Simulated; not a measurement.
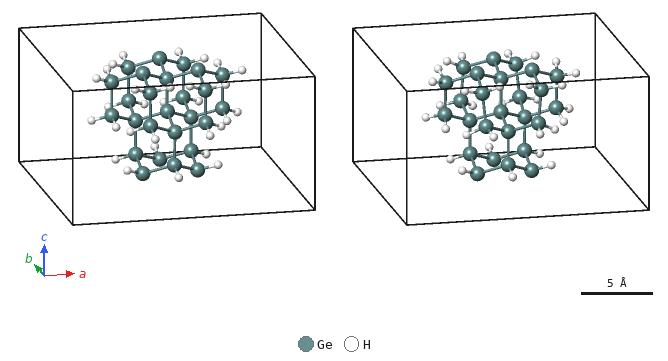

Two geometries of a wire of composition Ge26H30, drawn at one scale. One is the start of a relaxation, the other its converged end. A ball-and-stick model of the cell of the calculation, with the vacuum cut short (origin shifted), seen slightly off an axis.

The calculation used an electronic-structure code, DFT, PBEsol, PAW, plane waves. (plane-wave cutoff 420 eV; k-point mesh 1 × 1 × 3; no spin polarisation; atoms relaxed in a fixed cell; force threshold 0.03 eV/Å; at most 80 steps)

Which geometry has the lower energy?

The right one is the relaxed one. After 4 geometry steps the energy has fallen by 1.605 eV per cell of the calculation. The largest force component goes from 1.1 to 0.019 eV/Å. The atom that moves furthest relative to the structure's centre is an H atom (0.42 Å). Largest moves by element: H 0.42 Å, Ge 0.19 Å. The cell doesn't change. Near-neighbour distances that change, for instance: Ge–H 1.640 → 1.546 Å, Ge–Ge 2.535 → 2.446 Å, Ge–H 1.622 → 1.542 Å, Ge–Ge 2.502 → 2.430 Å. Among the angles between lasting bonds that change: Ge–Ge–Ge 110.6° → 102.6°, Ge–Ge–Ge 110.2° → 102.9°, Ge–Ge–Ge 108.7° → 102.8°. Cost: 8.3 s on 1 × NVIDIA GB200 with 8 threads of Arm Neoverse-V2, peak memory 2.5 GiB.
